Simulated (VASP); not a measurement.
```
CELL_PARAMETERS angstrom
6.37853 0.00000 0.00000
0.00000 6.37853 0.00000
0.00000 0.00000 6.37853
ATOMIC_POSITIONS crystal
Cs 0.00000 0.00000 0.00000
Cs 0.50000 0.50000 0.00000
Cs 0.50000 0.00000 0.50000
Cs 0.00000 0.50000 0.50000
H 0.50000 0.00000 0.00000
H 0.00000 0.50000 0.00000
H 0.00000 0.00000 0.50000
H 0.50000 0.50000 0.50000
```

Space group Fm-3m; a generated structure, not necessarily the stable one.

All numbers below come from Kohn-Sham DFT of a periodic cell, HSE06, VASP PAW PBE potentials, recommended in VASP.

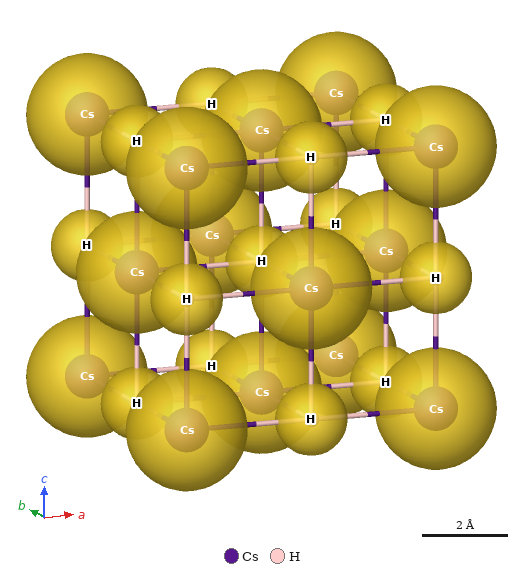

CsH. Isosurface of the valence charge density (pseudo) at 0.15 e/Å³ (yellow), seen slightly off an axis. Sticks mark near contacts.

Which contacts does the surface bridge?

At this value the density breaks into separate islands; it holds about 80 % of the electrons treated as valence. It bridges none of the near contacts. It is pinched off along the shortest Cs–H (3.19 Å) contacts. On the grid the lowest density along these lines, outside the cores, is 0.07 e/Å³ (Cs–H, 3.19 Å).

Does the calculation make it a metal, or give it a gap?

It is gapped, with a Kohn–Sham gap of 3.2 eV at the computed k-points, an upper bound to the gap of this method.

Run time: the HSE06 single point behind this (2 atoms in its input) took 1.7 min on one MPI rank of Intel Xeon Platinum 8559C (Emerald Rapids). Command: `mpirun -np 1 vasp_std > vasp.out`. The host was shared, so the time is rough.
